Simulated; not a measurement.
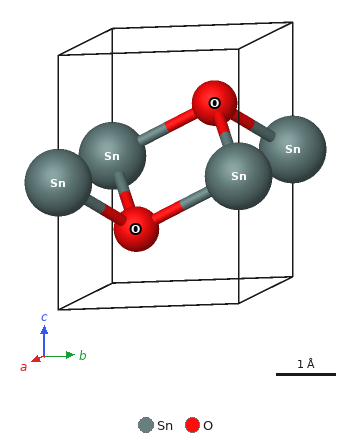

Figure 1. The structure as given in the input (ball-and-stick view of the cell of the calculation, seen slightly off an axis).

## Geometry relaxation, with input and output: SnO$_{2}$ (part 1 of 2)

The run: geometry relaxation of SnO$_{2}$ (P-3m1, 3 atoms in the cell). Method and program: DFT PBE+D3(BJ), scalar-relativistic, plane waves, PAW, no spin polarisation.

The structure was made by a generator, so it may or may not be a known phase.

Input
```yaml
crystal:
  lattice:
    - [3.177566789, 0.0, 0.0]
    - [-1.5887833945, 2.7518535615, 0.0]
    - [0.0, 0.0, 4.4247844422]
  atoms:
    - { symbol: Sn, position: [0.0, 0.0, 0.5] }
    - { symbol: O, position: [0.3333333333, 0.6666666667, 0.7258502191] }
    - { symbol: O, position: [0.6666666667, 0.3333333333, 0.2741497809] }
basis:
  ecutwfc: 420
kpoints:
  mp_grid: { grid: [12, 12, 6] }
hamiltonian:
  xc: pbe
  dispersion: d3bj
scf:
  occupations: { method: gaussian, width: 0.02 }
output:
  forces: true
  stress: true
  eigenvalues: true
  write_density: true
  write_potential: true
  elf: true
  volumetric_format: npy
relax:
  adjacent_minimum: "off"
  f_tol: 0.01
  max_steps: 30
  cell: { stress_tol: 0.1, fix: [volume] }
```

Launched with:
```bash
dft run input.yaml --threads 1 --pin off --max-ram 2048MiB --backend cpu --events-out ev --progress --plain --runs-dir out
```

The program's output
```
Engine: dft, aarch64-unknown-linux-gnu
Pseudopotentials: kind: paw
Pseudopotential: Sn, paw, valence charge 14, recommended cutoff 420 eV (normal), Sn.paw
Pseudopotential: O, paw, valence charge 6, recommended cutoff 420 eV (normal), O.paw
Functional definition: PBE
  parameter kappa = 0.804
  parameter beta = 0.06672455060314922
  exchange = pbe_x(kappa = kappa, mu = beta*pi^2/3)
  correlation = pbe_c(beta = beta)
Crystal: 3 atoms, lattice volume = 38.691 Å³
Basis set: ecut = 420 eV, 759 PW (Γ), exchange–correlation on 48×48×60 points (8 copies of the dense FFT grid, shifted against one another)
Bands: 17, of which v1, the nominal top of the filled ones, is band 13 counted from 1 (12 counted from 0)
Symmetry: 12 space group operations
Space group: P-3m1 (ITA 164), of the structure as read, at distance tolerance 3.4e-5 Å
k-points: 100 of 864
Non-local potential: Sn, projectors of the file, l = 0: 2, l = 1: 2, l = 2: 2, l = 3: 2
Non-local potential: O, projectors of the file, l = 0: 2, l = 1: 2, l = 2: 1
PAW form: soft (Blöchl's): semilocal exchange-correlation on the pseudo side does not see the compensation charge
PAW one-centre angular grid: Sn, 590 points (default); XC on 64 Gauss nodes
PAW one-centre angular grid: O, 110 points (default); XC on 64 Gauss nodes
Initial density: superposition of atomic densities (neutral atoms: chi_scale 0, normalization atom), corrected by the library's trained network
Initial wavefunctions: pseudopotential atomic-orbital guess
Functional: x = pbe(κ = 0.804, μ = 0.2195149727645171), c = pbe(β = 0.06672455060314922)
SCF iter   1: F=—  HF=-7159.017177 eV  |F-HF|=—  |Δ(HF+E_count)|=         —  Δρ=1.44e-3  dr2=4.59e-4  ethr=1.77e-3  ⟨swp⟩=6.0  Hψ=9281  notcnv=0
preconditioner: auto → none  [insulator: Δε(μ)=2.009 eV  Ē_g=20.119 eV  σ=0.020 eV  W_gap=1.00  n_scr=8 (ndim 8)  ℏωp=30.4 eV  f_vac=0.088  D(μ)=0.00/eV (n_scr^D=0)  ε∞_Penn≈3.3]
SCF iter   2: F=—  HF=-7159.017007 eV  |F-HF|=—  |Δ(HF+E_count)|=   1.70e-4  Δρ=9.35e-4  dr2=1.51e-4  ethr=1.77e-6  ⟨swp⟩=2.0  Hψ=4074  notcnv=0
SCF iter   3: F=—  HF=-7159.017105 eV  |F-HF|=—  |Δ(HF+E_count)|=   9.84e-5  Δρ=3.83e-4  dr2=3.56e-5  ethr=5.79e-7  ⟨swp⟩=2.0  Hψ=2661  notcnv=0
SCF iter   4: F=—  HF=-7159.017154 eV  |F-HF|=—  |Δ(HF+E_count)|=   4.91e-5  Δρ=7.70e-5  dr2=1.57e-6  ethr=1.37e-7  ⟨swp⟩=2.1  Hψ=2389  notcnv=0
SCF iter   5: F=—  HF=-7159.017153 eV  |F-HF|=—  |Δ(HF+E_count)|=   7.67e-7  Δρ=3.65e-5  dr2=3.15e-7  ethr=6.05e-9  ⟨swp⟩=2.1  Hψ=2427  notcnv=0
SCF iter   6: F=-7159.017153 eV  HF=-7159.017153 eV  |F-HF|=1.63e-10  |Δ(HF+E_count)|=   1.08e-7  Δρ=2.80e-6  dr2=1.80e-9  ethr=3.85e-10  ⟨swp⟩=9.8  Hψ=13035  notcnv=0
SCF 1 converged in 6 iterations: F = -7159.017153 eV  dr2 = 1.80e-9
  greatest PAW one-centre occupation: 0.996 electrons in one spin orbital (limit 2), on the Sn atom at site 0 (counted from 0), in its partial waves of l = 2
relax step   1: F+E_penalty+E_count = -7159.01715343 eV  Δ(F+E_penalty+E_count) = +0.000e0 eV  max|allowed force component| = 3.516e-1 eV/Å  Δτ_max = 0.0000 Å  P = +6.574 GPa  Ω = 38.691 Å³  fix = [volume]  reactions: volume +6.574 GPa  (6 SCF iters, dr2 threshold 1.00e-7 eV, accepted)
Initial density: handed on by an earlier stage of this run
Initial wavefunctions: those handed on with the density
iter 1 solved again at ethr=2.82e-5 eV; its pass at ethr=3.10e-3 eV (dr2=7.32e-3 eV) is discarded
SCF iter   1: F=—  HF=-7159.033377 eV  |F-HF|=—  |Δ(HF+E_count)|=         —  Δρ=5.91e-3  dr2=6.60e-3  ethr=2.82e-5  ⟨swp⟩=1.7  Hψ=11060  notcnv=0
preconditioner: auto → none  [insulator: Δε(μ)=1.682 eV  Ē_g=19.923 eV  σ=0.020 eV  W_gap=1.00  n_scr=8 (ndim 8)  ℏωp=30.4 eV  f_vac=0.063  D(μ)=0.00/eV (n_scr^D=0)  ε∞_Penn≈3.3]
SCF iter   2: F=—  HF=-7159.032174 eV  |F-HF|=—  |Δ(HF+E_count)|=   1.20e-3  Δρ=2.64e-3  dr2=1.75e-3  ethr=2.54e-5  ⟨swp⟩=2.1  Hψ=2872  notcnv=0
SCF iter   3: F=—  HF=-7159.031783 eV  |F-HF|=—  |Δ(HF+E_count)|=   3.91e-4  Δρ=1.23e-3  dr2=1.12e-4  ethr=6.74e-6  ⟨swp⟩=2.0  Hψ=2624  notcnv=0
SCF iter   4: F=—  HF=-7159.031799 eV  |F-HF|=—  |Δ(HF+E_count)|=   1.63e-5  Δρ=2.54e-4  dr2=6.13e-6  ethr=4.30e-7  ⟨swp⟩=2.7  Hψ=2462  notcnv=0
SCF iter   5: F=-7159.031804 eV  HF=-7159.031804 eV  |F-HF|=1.05e-7  |Δ(HF+E_count)|=   4.81e-6  Δρ=2.58e-5  dr2=1.05e-7  ethr=1.15e-9  ⟨swp⟩=7.9  Hψ=11947  notcnv=0
SCF 2 converged in 5 iterations: F = -7159.031804 eV  dr2 = 1.05e-7
relax step   2: F+E_penalty+E_count = -7159.03180427 eV  Δ(F+E_penalty+E_count) = -1.465e-2 eV  max|allowed force component| = 3.694e-2 eV/Å  Δτ_max = 0.0234 Å  P = +2.860 GPa  Ω = 38.691 Å³  energy of the carried Pulay correction = -9.878e-17 eV  fix = [volume]  reactions: volume +2.860 GPa  (5 SCF iters, dr2 threshold 3.00e-7 eV, accepted)
iter 1 solved again at ethr=2.24e-7 eV; its pass at ethr=3.10e-3 eV (dr2=5.84e-5 eV) is discarded
SCF iter   1: F=—  HF=-7159.031944 eV  |F-HF|=—  |Δ(HF+E_count)|=         —  Δρ=5.55e-4  dr2=6.42e-5  ethr=2.24e-7  ⟨swp⟩=2.0  Hψ=10014  notcnv=0
preconditioner: auto → none  [insulator: Δε(μ)=1.711 eV  Ē_g=19.916 eV  σ=0.020 eV  W_gap=1.00  n_scr=8 (ndim 8)  ℏωp=30.4 eV  f_vac=0.065  D(μ)=0.00/eV (n_scr^D=0)  ε∞_Penn≈3.3]
SCF iter   2: F=—  HF=-7159.031891 eV  |F-HF|=—  |Δ(HF+E_count)|=   5.27e-5  Δρ=2.66e-4  dr2=1.76e-5  ethr=2.24e-7  ⟨swp⟩=2.0  Hψ=2462  notcnv=0
SCF iter   3: F=—  HF=-7159.031887 eV  |F-HF|=—  |Δ(HF+E_count)|=   3.76e-6  Δρ=1.18e-4  dr2=1.38e-6  ethr=6.79e-8  ⟨swp⟩=2.0  Hψ=2215  notcnv=0
SCF iter   4: F=-7159.031888 eV  HF=-7159.031888 eV  |F-HF|=2.85e-8  |Δ(HF+E_count)|=   4.43e-7  Δρ=2.45e-5  dr2=6.11e-8  ethr=3.28e-10  ⟨swp⟩=6.8  Hψ=11178  notcnv=0
SCF 3 converged in 4 iterations: F = -7159.031888 eV  dr2 = 6.11e-8
relax step   3: F+E_penalty+E_count = -7159.03188761 eV  Δ(F+E_penalty+E_count) = -8.333e-5 eV  max|allowed force component| = 8.895e-3 eV/Å  Δτ_max = 0.0030 Å  P = +2.690 GPa  Ω = 38.691 Å³  energy of the carried Pulay correction = -9.878e-17 eV  fix = [volume]  reactions: volume +2.690 GPa  (4 SCF iters, dr2 threshold 8.53e-8 eV, accepted)
Initial wavefunctions: pseudopotential atomic-orbital guess (no wavefunctions were taken with the density)
iter 1 solved again at ethr=9.15e-8 eV; its pass at ethr=3.10e-3 eV (dr2=2.38e-5 eV) is discarded
SCF iter   1: F=—  HF=-7159.032253 eV  |F-HF|=—  |Δ(HF+E_count)|=         —  Δρ=1.60e-4  dr2=8.37e-7  ethr=9.15e-8  ⟨swp⟩=3.6  Hψ=14133  notcnv=0
preconditioner: auto → none  [insulator: Δε(μ)=1.715 eV  Ē_g=19.916 eV  σ=0.020 eV  W_gap=1.00  n_scr=8 (ndim 8)  ℏωp=30.4 eV  f_vac=0.065  D(μ)=0.00/eV (n_scr^D=0)  ε∞_Penn≈3.3]
SCF iter   2: F=—  HF=-7159.032260 eV  |F-HF|=—  |Δ(HF+E_count)|=   7.07e-6  Δρ=7.84e-5  dr2=1.86e-7  ethr=3.22e-9  ⟨swp⟩=2.3  Hψ=2483  notcnv=0
SCF iter   3: F=—  HF=-7159.032276 eV  |F-HF|=—  |Δ(HF+E_count)|=   1.60e-5  Δρ=9.34e-6  dr2=2.71e-8  ethr=7.16e-10  ⟨swp⟩=2.0  Hψ=2500  notcnv=0
SCF iter   4: F=—  HF=-7159.032276 eV  |F-HF|=—  |Δ(HF+E_count)|=   1.21e-8  Δρ=2.40e-6  dr2=6.29e-10  ethr=1.04e-10  ⟨swp⟩=2.0  Hψ=2304  notcnv=0
SCF iter   5: F=-7159.032276 eV  HF=-7159.032276 eV  |F-HF|=2.00e-11  |Δ(HF+E_count)|=   6.63e-9  Δρ=3.67e-7  dr2=1.95e-11  ethr=1.00e-12  ⟨swp⟩=6.7  Hψ=8162  notcnv=0
SCF 4 converged in 5 iterations: F = -7159.032276 eV  dr2 = 1.95e-11
relax step   4: F+E_penalty+E_count = -7159.03227573 eV  Δ(F+E_penalty+E_count) = -3.881e-4 eV  max|allowed force component| = 8.163e-3 eV/Å  Δτ_max = 0.0000 Å  P = +2.692 GPa  Ω = 38.691 Å³  fix = [volume]  reactions: volume +2.692 GPa  stress off target by 2.23e-1 GPa on what of the cell is left free  SCF on the basis re-selected at this cell (its energy is not comparable with the rows above)  (5 SCF iters)
basis re-selected at this cell: Δ(F+E_penalty+E_count) = -3.881e-4 eV, ΔP = +0.002 GPa vs the last step (what re-selecting the basis moved, of the pressure what is left beyond the Pulay correction that the steps carried, after the strain that the cell walked since its last selection, with what the two solves' SCF thresholds leave and, on support functions, any second-order correction that the steps lacked; it is no measure of the basis error at this ecutwfc). This SCF's stress stands 2.23e-1 GPa from its target on what of the cell is left free (relax.cell.stress_tol is 1.00e-1 GPa) and its largest allowed force component is 8.16e-3 eV/Å (relax.f_tol is 1.00e-2 eV/Å): not within both, so this SCF does not close the relaxation
iter 1 solved again at ethr=1.56e-8 eV; its pass at ethr=3.10e-3 eV (dr2=4.05e-6 eV) is discarded
SCF iter   1: F=—  HF=-7159.032382 eV  |F-HF|=—  |Δ(HF+E_count)|=         —  Δρ=1.63e-4  dr2=4.77e-6  ethr=1.56e-8  ⟨swp⟩=3.0  Hψ=10656  notcnv=0
preconditioner: auto → none  [insulator: Δε(μ)=1.699 eV  Ē_g=19.911 eV  σ=0.020 eV  W_gap=1.00  n_scr=8 (ndim 8)  ℏωp=30.4 eV  f_vac=0.064  D(μ)=0.00/eV (n_scr^D=0)  ε∞_Penn≈3.3]
SCF iter   2: F=—  HF=-7159.032340 eV  |F-HF|=—  |Δ(HF+E_count)|=   4.20e-5  Δρ=7.63e-5  dr2=1.06e-6  ethr=1.56e-8  ⟨swp⟩=1.0  Hψ=1700  notcnv=0
SCF iter   3: F=—  HF=-7159.032340 eV  |F-HF|=—  |Δ(HF+E_count)|=   4.21e-7  Δρ=2.37e-5  dr2=1.63e-7  ethr=4.09e-9  ⟨swp⟩=2.0  Hψ=2498  notcnv=0
SCF iter   4: F=-7159.032340 eV  HF=-7159.032340 eV  |F-HF|=6.93e-10  |Δ(HF+E_count)|=   4.08e-8  Δρ=6.48e-6  dr2=7.16e-9  ethr=4.79e-10  ⟨swp⟩=9.1  Hψ=10306  notcnv=0
SCF 5 converged in 4 iterations: F = -7159.032340 eV  dr2 = 7.16e-9
relax step   5: F+E_penalty+E_count = -7159.03234028 eV  Δ(F+E_penalty+E_count) = -6.455e-5 eV  max|allowed force component| = 5.299e-5 eV/Å  Δτ_max = 0.0003 Å  P = +2.587 GPa  Ω = 38.691 Å³  energy of the carried Pulay correction = +3.796e-6 eV  fix = [volume]  reactions: volume +2.587 GPa  (4 SCF iters, dr2 threshold 1.24e-7 eV, accepted)
iter 1 solved again at ethr=7.68e-8 eV; its pass at ethr=3.10e-3 eV (dr2=2.00e-5 eV) is discarded
SCF iter   1: F=—  HF=-7159.032357 eV  |F-HF|=—  |Δ(HF+E_count)|=         —  Δρ=1.41e-5  dr2=1.13e-8  ethr=7.68e-8  ⟨swp⟩=3.6  Hψ=14214  notcnv=0
preconditioner: auto → none  [insulator: Δε(μ)=1.698 eV  Ē_g=19.911 eV  σ=0.020 eV  W_gap=1.00  n_scr=8 (ndim 8)  ℏωp=30.4 eV  f_vac=0.065  D(μ)=0.00/eV (n_scr^D=0)  ε∞_Penn≈3.3]
SCF iter   2: F=—  HF=-7159.032315 eV  |F-HF|=—  |Δ(HF+E_count)|=   4.15e-5  Δρ=6.71e-6  dr2=2.48e-9  ethr=4.36e-11  ⟨swp⟩=2.4  Hψ=2928  notcnv=0
SCF iter   3: F=—  HF=-7159.032315 eV  |F-HF|=—  |Δ(HF+E_count)|=   1.17e-8  Δρ=2.99e-6  dr2=8.94e-10  ethr=9.56e-12  ⟨swp⟩=2.0  Hψ=2500  notcnv=0
SCF iter   4: F=-7159.032315 eV  HF=-7159.032315 eV  |F-HF|=2.73e-12  |Δ(HF+E_count)|=   2.36e-9  Δρ=3.30e-7  dr2=2.10e-11  ethr=1.00e-12  ⟨swp⟩=5.2  Hψ=9098  notcnv=0
SCF 6 converged in 4 iterations: F = -7159.032315 eV  dr2 = 2.10e-11
relax step   6: F+E_penalty+E_count = -7159.03231521 eV  Δ(F+E_penalty+E_count) = +2.507e-5 eV  max|allowed force component| = 1.945e-4 eV/Å  Δτ_max = 0.0000 Å  P = +2.586 GPa  Ω = 38.691 Å³  fix = [volume]  reactions: volume +2.586 GPa  stress off target by 1.57e-2 GPa on what of the cell is left free  SCF on the basis re-selected at this cell (its energy is not comparable with the rows above)  (4 SCF iters)
```

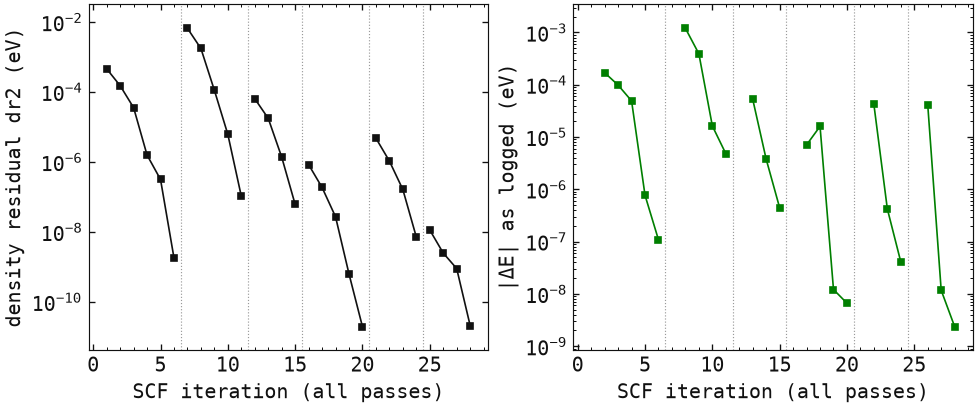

Figure 2. Convergence of the self-consistent field: density residual dr2 and size of the energy change against the SCF iteration. The dotted lines part the SCF passes of the relaxation: geometry steps, rejected trials and re-solves on a re-selected basis. The 6 passes take 4 to 6 iterations each, 28 in all.

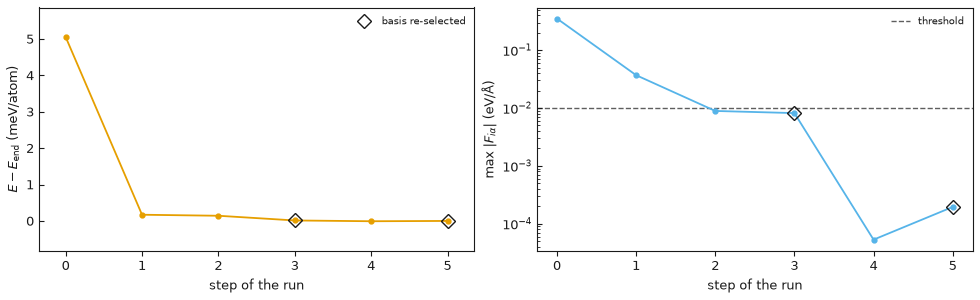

Figure 3. Progress of the relaxation, step by step (the first geometry is step 0 here and step 1 in the log).

Cost: the PBE+D3(BJ) fixed-volume relaxation behind this (3 atoms in its input) took 21 s of wall time on one thread of Arm Neoverse V2, with a peak memory of 0.35 GiB. The host was shared, and the program was a development build.
